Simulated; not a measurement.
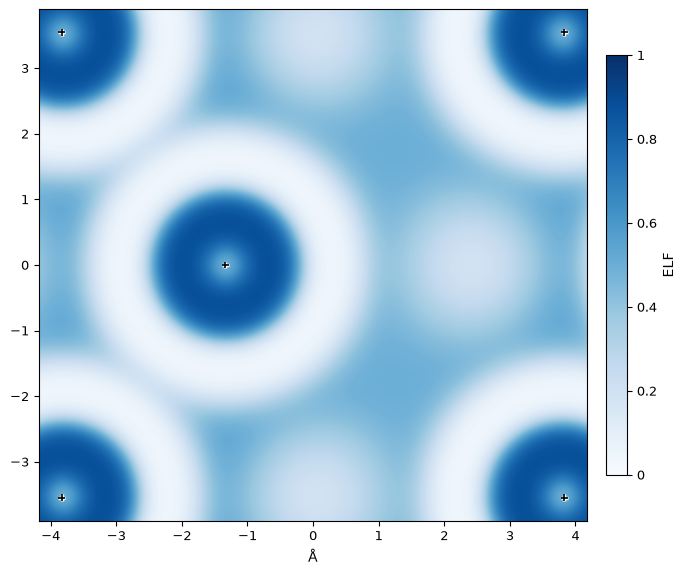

The electron localisation function on a plane through atoms (crosses mark nuclei in the plane).

Theory: DFT, LDA (PW92), plane waves (420 eV) with PAW, scalar-relativistic.

Candidates:
A. Cr, a = 2.43 Å, b = 2.43 Å, c = 4.35 Å, α = 90.00°, β = 90.00°, γ = 120.00°. Space group P6₃/mmc; set up as Cr, hcp; a generated structure, not necessarily the stable one; the program warned that a starting moment wasn't kept; spin-polarised, but the moments vanished.
B. K, a = 4.36 Å, b = 7.66 Å, c = 7.10 Å, α = 90.00°, β = 90.51°, γ = 90.00°. Space group C2/c; set up as K, beta-Sn type; a generated structure, not necessarily the stable one; changed on purpose from its base cell (volume × 0.92).

Which system is this?

Candidate B: K on the (100) plane of the conventional cell, which holds K. K–K (4.34 Å): the ELF is about 0.20 at the midpoint; no shared electron pair shows on this line.

Of two timed runs behind this (inputs of 2 atoms), the shorter needed 7.8 s of wall time and the longer 72 s, on 2 threads of Arm Neoverse V1. The hosts were shared, and the program was a development build.
